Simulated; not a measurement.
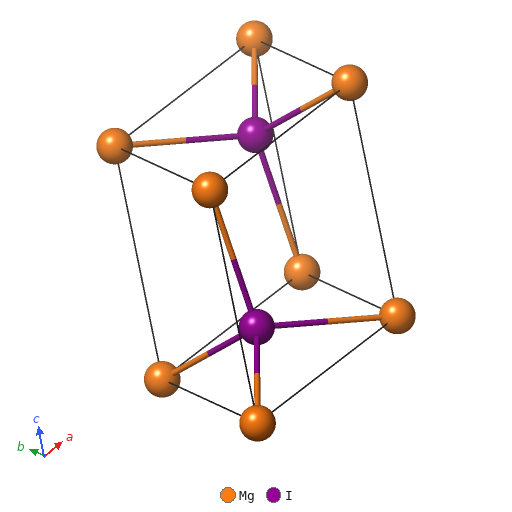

System: MgI₂, space group Fm-3m (No. 225) (cell built by us, not taken from a database). The picture shows the cell.

Structure:
```
CELL_PARAMETERS angstrom
0.00000 3.70678 3.70678
3.70678 0.00000 3.70678
3.70678 3.70678 0.00000
ATOMIC_POSITIONS crystal
Mg 0.00000 0.00000 0.00000
I 0.25000 0.25000 0.25000
I 0.75000 0.75000 0.75000
```

Method: Born effective charges by linear response at the zone centre, in units of the proton charge, Cartesian axes of the given cell; DFT, PBEsol, plane waves, PAW. Level: PBEsol, no spin polarisation.

periodic directions 3; potentials PAW; wave cutoff 420 eV; k mesh 6×6×6.

Predict the mean Born effective charge of each atom. The cases: Mg; I 1; I 2.

The largest in size is that of Mg, 2.91 e, and the charges add up to 0.00 e. The charges are isotropic.

```
atom  mean Born effective charge (e)
  Mg                           2.907
 I 1                          -1.454
 I 2                          -1.454
```

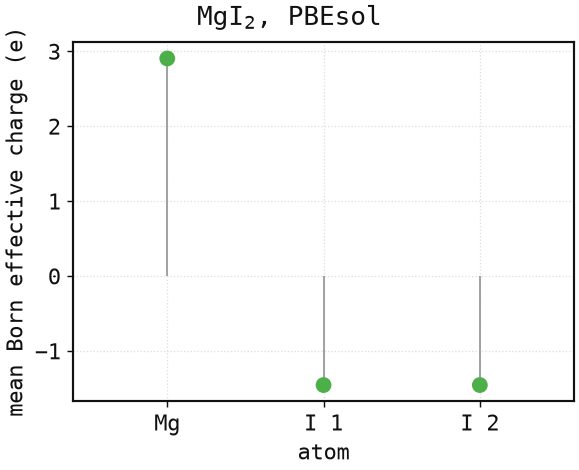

Limits of the calculation: response not fully shown to be converged on the k mesh.

The PBEsol phonon run behind this took 57 s of wall time on 2 threads of Arm Neoverse V2, with a peak memory of 0.81 GiB. Launch command: `dft run input.yaml --threads 2 --pin off --max-ram 2211MiB --backend cpu --events-out ev --progress --plain --runs-dir out`. The host was shared, so the time is rough. The program was a development build.
